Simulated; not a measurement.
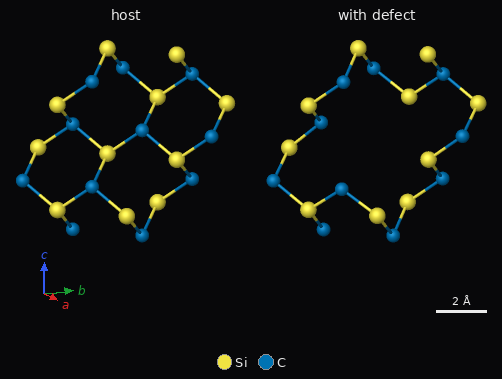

Left: perfect SiC. Right: the same region with a pair of point defects, after relaxing the atoms in a supercell of 64 sites. Style: ball-and-stick. Shown: the atoms within 4.6 Å of one point, in a slice 3.4 Å thick across the line of sight, slightly off an axis.

Level of theory: DFT, PBEsol, PAW, plane waves. Set-up: plane-wave cutoff 420 eV; k-point mesh 1 × 1 × 1; mesh shifted by (0.25, 0.25, 0.25); collinear spin. Fermi-Dirac smearing of 0.01 eV. The axes drawn are those of the host's conventional cell.

Q: Which defect is it?

A: A silicon atom is taken out (a vacancy) and a carbon atom is taken out (a vacancy), the two sites 1.9 Å apart.

The charge state of the cell is 0.

Q: What does the relaxation do around it?

A: Around the empty Si site the host had 4 C at 1.89 Å; after relaxation the nearest atoms are 3 C at 2.01 to 2.02 Å. Around the empty C site the host had 4 Si at 1.89 Å; after relaxation the nearest atoms are 3 Si at 1.90 to 1.91 Å. Of the host's atoms, a carbon atom moves furthest from its site, by 0.13 Å. The cell's net moment is 2.00 μB.

Time and hardware: the PBEsol relaxation behind this (62 atoms in its input) took 34 s (wall time) on 7 threads (processor not recorded). The program was a development build.
